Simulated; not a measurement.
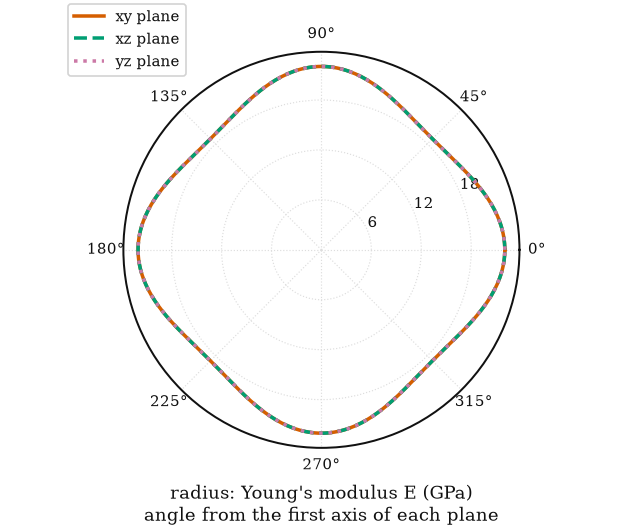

The figure shows the Young's modulus as a function of direction in the xy, xz and yz planes for AgCl, space group Fm-3m (No. 225) (cell built by us, not taken from a database).

Starting cell:
```yaml
crystal:
  lattice:
    - [0.00000, 2.80596, 2.80596]
    - [2.80596, 0.00000, 2.80596]
    - [2.80596, 2.80596, 0.00000]
  atoms:
    - { symbol: Ag, position: [0.00000, 0.00000, 0.00000] }
    - { symbol: Cl, position: [0.50000, 0.50000, 0.50000] }
```

Computed with an electronic-structure code: elastic stress-strain coefficients at zero temperature from small strains of the given cell, Voigt order xx yy zz yz xz xy, Cartesian axes of the cell vectors; plane waves with PAW datasets, Γ-centred k mesh. Level: PBE, no spin polarisation.

```tsv
setting	value
wave cutoff	420 eV
k mesh	8×8×8
occupations	fixed
ions	relaxed
strain amplitude	0.002
```

This calculation gives: bulk modulus 41.9 GPa, shear modulus 6.9 GPa, least Young's modulus over all directions 18.0 GPa and largest 22.0 GPa.

Now Ag is replaced by Li on all its sites, which gives LiCl in the same structure (cell of 17.08 Å³/atom against 22.09). What happens?

The bulk modulus falls from 41.9 to 31.8 GPa (−24 %), the shear modulus rises from 6.9 to 20.3 GPa (+194 %), the least Young's modulus over all directions rises from 18.0 to 38.5 GPa (+114 %) and the largest rises from 22.0 to 59.2 GPa (+169 %).

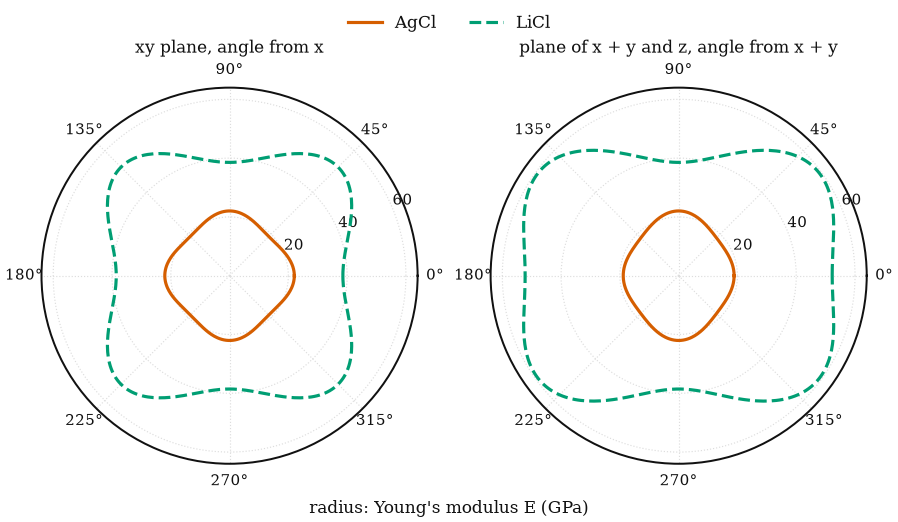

The two results together.

Of two timed runs behind this (PBE elastic-constant; inputs of 2 atoms), the shorter needed 6.7 s of wall time and the longer 13 s, on one thread of Arm Neoverse V1. Launch command: `dft run input.yaml --threads 1 --pin off --max-ram 2560MiB --backend cpu --events-out ev --progress --plain --runs-dir out`. The hosts were shared with other jobs. The program was a development build.
